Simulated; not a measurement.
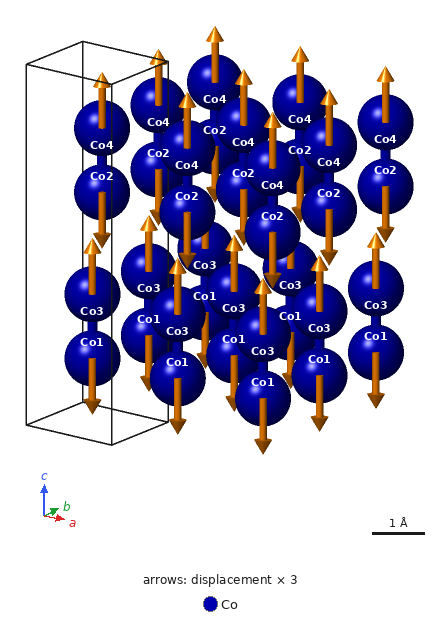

This is a relaxation of solid Co (built on the O_194 type) (coarse preliminary run). The starting structure is drawn; orange arrows show the displacements (the part carried along by the change of the cell is left out), 3 times their true length.

A ball-and-stick model of the cell of the calculation, repeated 3 × 3 × 1 with one cell outlined, seen slightly off an axis.

Case: O type (P6_3/mmc, No. 194).

All numbers below come from DFT PBE, scalar-relativistic, plane waves, PAW. (plane-wave cutoff 420 eV; k-point mesh 9 × 9 × 4; occupations gaussian; smearing width 0.1 eV; no spin polarisation; cell and atoms relaxed; force threshold 0.04 eV/Å; at most 70 steps)

> What happened in the run?

The largest moves relative to the cell, 0.37 Å, are those of Co1, Co2, Co3 and Co4. Co3 goes along +c. The volume changes by −11.1 %, with a = b 2.790 → 2.431 Å (−12.9 %), c 7.163 → 8.386 Å (+17.1 %). Near-neighbour distances that change, for instance: Co1–Co3 1.275 → 2.240 Å, Co1–Co4 2.813 → 2.405 Å, Co1–Co1 2.790 → 2.431 Å. The space group stays P6_3/mmc (No. 194). After 10 accepted moves (12 points after the start) the energy has fallen by 9492 meV per atom. The largest force component goes from 98 to 0.00017 eV/Å. Pressure: 262.95 GPa at the start and 0.04 GPa at the end. The SCF was repeated twice at an unchanged geometry on a basis and grid sized afresh for the cell, which shifted the energy by 22.8 meV per atom at most. The run took roughly 40 core-seconds on a shared host.
